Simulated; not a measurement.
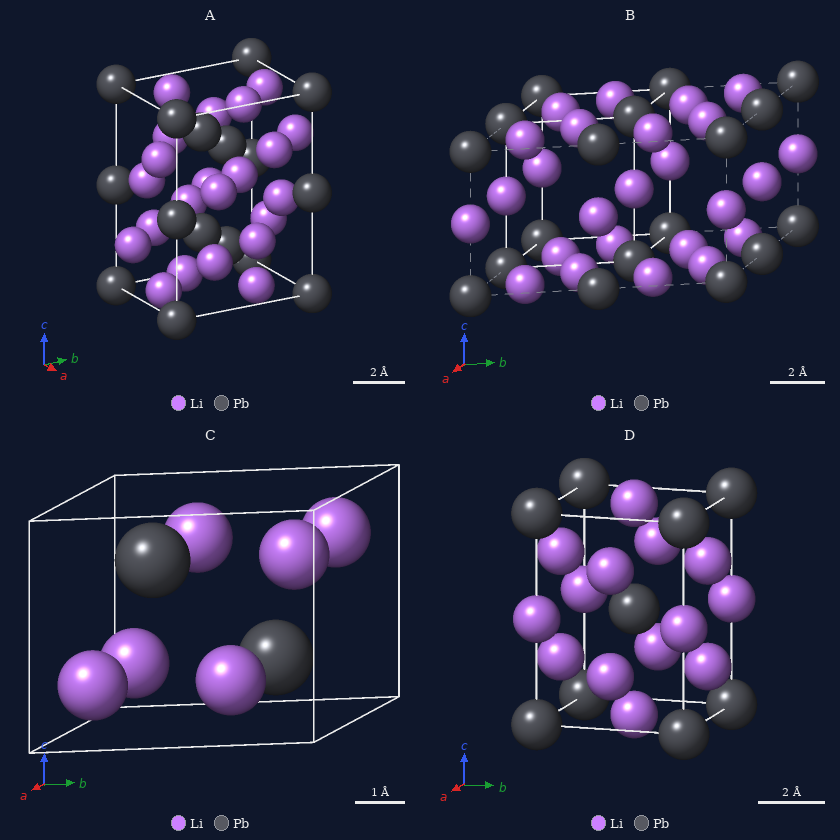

Four structures of Li₃Pb, each relaxed to rest (conventional cells in solid outline, small ones repeated, each panel with its own scale). Method: DFT PBE, scalar-relativistic, plane waves, PAW, without spin polarisation.

Name the structure in each panel.

A: 24 atoms a cell on a rhombohedral (trigonal R) lattice, R-3c; B: 4 atoms a cell on a primitive hexagonal lattice, P6/mmm; C: 8 atoms a cell on a primitive hexagonal lattice, P6_3/mmc; D: 8 atoms a cell on a body-centred tetragonal lattice, I4/mmm.

Rank them by energy, lowest first.

D, then A (+40 meV/atom), C (+51 meV/atom) and B (+284 meV/atom), energies at zero smearing.

Collect the results in a table.

| panel | structure | E − E(lowest) (meV/atom) | volume (Å³/atom) | gap (eV) |
| --- | --- | --- | --- | --- |
| D | I4/mmm | 0 | 18.8 | metal |
| A | R-3c | 40 | 19.0 | metal |
| C | P6_3/mmc | 51 | 19.5 | metal |
| B | P6/mmm | 284 | 29.3 | metal |

Some of these may be structure types tried for this composition rather than known phases, and the most stable form need not be among them. Gaps are taken on the k-mesh, the band path or extra points of each run.

Run times: 4 timed runs behind this (PBE cell relaxation; inputs of 4 to 8 atoms) took 30 s to 4.6 min of wall time each, on one thread of Arm Neoverse V1. Launch command of the longest: `dft run input.yaml --threads 1 --pin off --max-ram 2560MiB --backend cpu --events-out ev --progress --plain --runs-dir out`. The hosts were shared, and the program was a development build.
